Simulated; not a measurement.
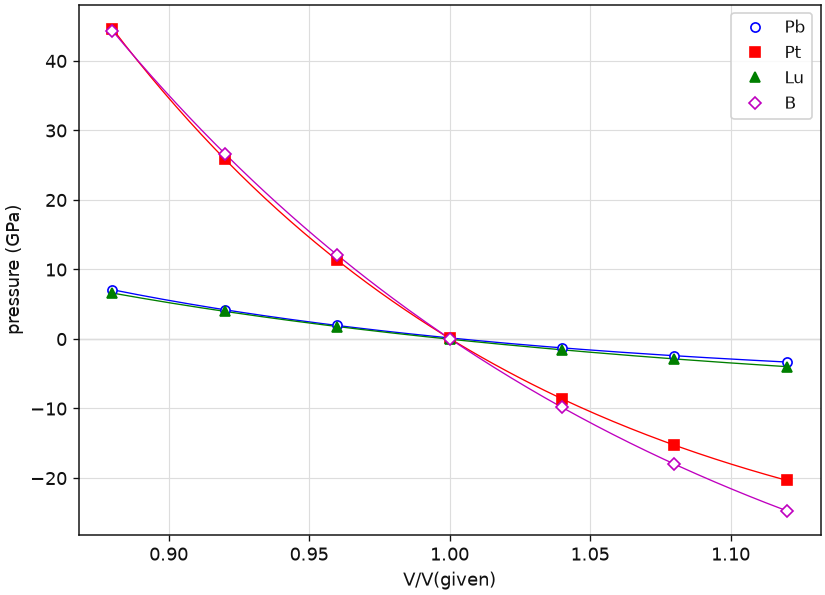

The plot gives the computed pressure against V/V(given), with one curve for each element, for B, Lu, Pb and Pt (all in space group Fm-3m (No. 225)).

Calculation: plane-wave DFT, scalar-relativistic PAW made under PBE with cores redone for the functional, no dispersion; the given relaxed cell is scaled uniformly, energy at zero smearing counts from the unscaled cell, pressure at the given Fermi-Dirac smearing is positive in compression. Level: PBE, no spin polarisation.

| setting | value |
| --- | --- |
| wave cutoff | 420 eV |
| smearing width | 0.1 eV |

Settings that differ: Pb: k mesh 18×18×18; Pt: k mesh 22×22×22; Lu: k mesh 18×18×18; B: k mesh 21×21×21; V(given) differs: Pb 31.91 Å³/atom, Pt 15.66 Å³/atom, Lu 29.10 Å³/atom, B 5.89 Å³/atom.

> For Pb: read off the course of the pressure.

It falls from 7.08 GPa at V/V(given) 0.88 to −3.32 GPa at 1.12, and changes sign near 1.00.

> For Pt: what does the pressure do across the range?

It falls from 44.63 GPa at V/V(given) 0.88 to −20.34 GPa at 1.12, and changes sign near 1.00.

> For Lu: what does the pressure do across the range?

It falls from 6.60 GPa at V/V(given) 0.88 to −3.98 GPa at 1.12, and changes sign near 1.00.

> For B: read off the course of the pressure.

It falls from 44.33 GPa at V/V(given) 0.88 to −24.72 GPa at 1.12, and changes sign near 1.00.

Cost: 28 timed runs behind this (PBE equation of state) needed 1.2 to 13 s of wall time each (median 4.7 s), on one thread (processor not recorded). The program was a development build.
